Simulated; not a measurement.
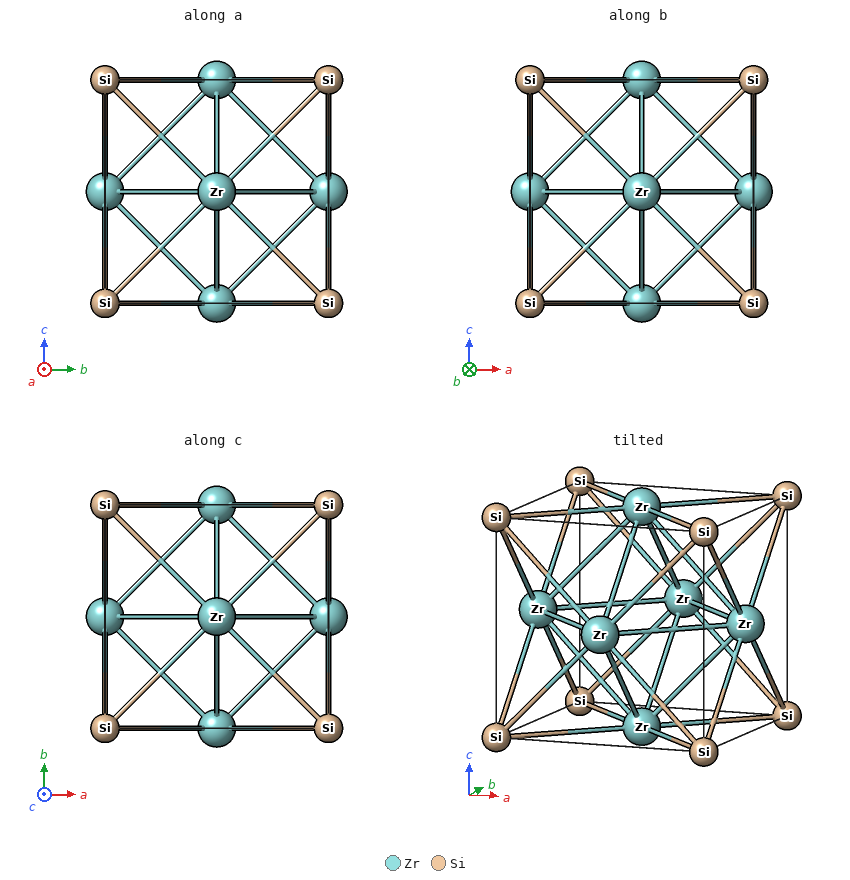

View along the a axis, along the b axis, along the c axis and slightly off an axis, drawn as a ball-and-stick model. The conventional unit cell is drawn as a box.

Lattice parameters: a = 4.306 Å, b = 4.306 Å, c = 4.306 Å, α = 90.00°, β = 90.00°, γ = 90.00°.

Q: Express the structure as a table of Wyckoff sites.

A: Space group Pm-3m (No. 221).
| atom | site | x | y | z |
| --- | --- | --- | --- | --- |
| Zr | 3c | 0.5000 | 0.0000 | 0.5000 |
| Si | 1a | 0.0000 | 0.0000 | 0.0000 |

The model was built from a random cell made by a generator, so it need not be a real form of the compound. Earlier steps of the study, as a rule a relaxation of our own, may have changed the cell and positions, so they can lie some per cent off the listed ones. It was run through an electronic-structure code as a DFT input.

The PBE single point behind this (4 atoms in its input) took 8.5 s (wall time) on one thread of Intel Xeon at 2.5 GHz (Skylake/Cascade Lake), with a peak memory of 0.37 GiB. The host was shared, and the program was a development build.
